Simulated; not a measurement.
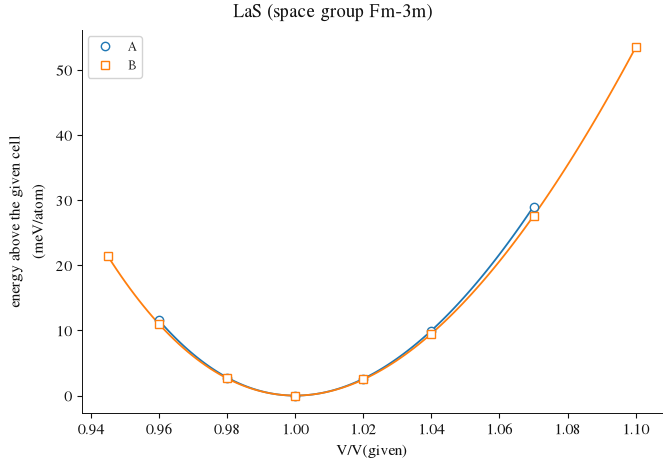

The picture above shows the energy above the given cell against V/V(given), with one curve for each functional, for LaS (space group Fm-3m). The labels are replaced by letters. In alphabetical order the cases are: PBE; r2SCAN.

Calculation: plane-wave density functional theory, PAW datasets, Gaussian smearing 0.05 eV: equation of state, the given cell scaled in volume with shape and atoms relaxed at each volume (as far as symmetry leaves them free); third-order Birch-Murnaghan fit. All runs: no spin polarisation.

```csv
setting,value
PAW set,soft_2
k mesh,10×10×10
symmetry use,detected
```

### Which letter stands for which functional?

A: r2SCAN; B: PBE.

Time and hardware: 14 of the runs behind this needed 1.4 to 13 s of wall time each (median 2.1 s), on 2 threads of Arm Neoverse N1 or Intel Xeon 6975P-C (Granite Rapids). Shared hosts; development build.
